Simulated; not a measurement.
System: Ga.

Calculation: a formula put on the sites of a structure type, uncorrected energy per atom over the elements' standard states (H N O F Cl as gases), plane-wave PAW DFT, cell and atoms relaxed at 0 K and 0 GPa, spin start parallel or as listed, metals to 4 meV/atom. Level: PBE, no spin polarisation.

```json
{"setting": "wave cutoff", "value": "420 eV"}
```

The names give the starting types; a cell can relax into another structure.

What does the calculation give for the energy above the element's standard state of each starting structure type? The cases: graphite type; simple hexagonal; O type.

The lowest is O type, at 0.027 eV/atom; the next, simple hexagonal, is 0.019 eV/atom higher.

```json
{"starting structure type": "graphite type", "energy above the element's standard state (eV/atom)": "0.141", "volume per atom (Å³)": "22.72", "final space group number": "194"}
{"starting structure type": "simple hexagonal", "energy above the element's standard state (eV/atom)": "0.046", "volume per atom (Å³)": "19.42", "final space group number": "191"}
{"starting structure type": "O type", "energy above the element's standard state (eV/atom)": "0.027", "volume per atom (Å³)": "19.51", "final space group number": "12"}
```

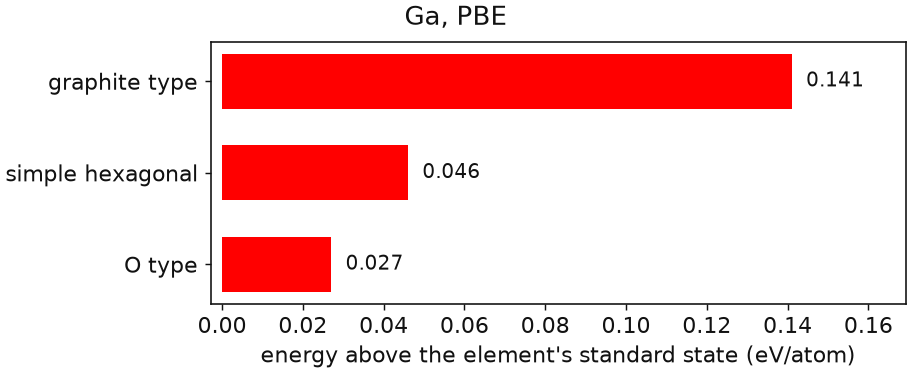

Timing: 3 timed runs behind this (PBE cell relaxation) took 48 s to 10 min of wall time each, on one thread (processor not recorded). The program was a development build.
